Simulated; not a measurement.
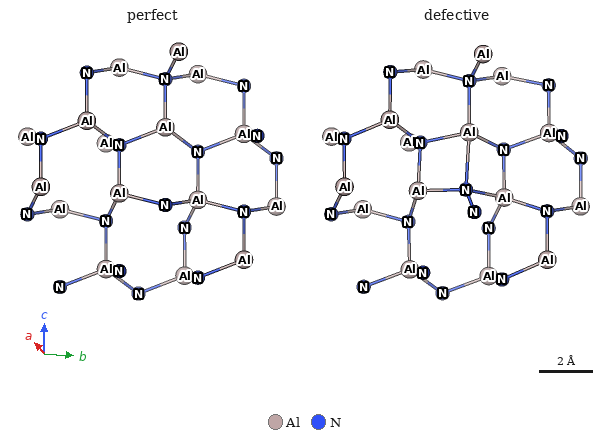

Left: perfect AlN. Right: the same region with one point defect, after relaxing the atoms in a supercell of 96 sites. The picture is a ball-and-stick view of the atoms within 5.4 Å of one point, in a slice 3.4 Å thick across the line of sight, seen from a free direction.

The calculation used an electronic-structure code, DFT, PBEsol, PAW, plane waves. Set-up: plane-wave cutoff 420 eV; k-point mesh 1 × 1 × 1; mesh shifted by (0.25, 0.25, 0.25); collinear spin. Fermi-Dirac smearing of 0.01 eV. The axes drawn are those of the host's conventional cell.

### What kind of defect was made?

An extra nitrogen atom is put between the host's atoms (an interstitial).

The charge state of the cell is 0.

### What does the relaxation do around it?

The N atom starts at a place that has, in the undisturbed host, about 6 Al at 2.03 to 2.37 Å, 6 N at 2.03 to 2.37 Å around it and ends with 1 N at 1.38 Å. Of the host's atoms, a nitrogen atom moves furthest from its site, by 0.64 Å. The N atom itself moves about 1.69 Å from where it was put, the exact value depending on how a shift of the host is counted. The cell's net moment is 1.00 μB.

Run time: the PBEsol relaxation behind this (97 atoms in its input) took 22 s on one NVIDIA GB200 GPU, with 8 threads of Arm Neoverse V2. Launch command: `dft run in.yaml --threads 8 --pin off --max-ram 118750MiB --runs-dir r --events-out ev --progress --plain --backend cuda --devices 0, --max-vram 170GiB`. The machine was shared, and the program was a development build.
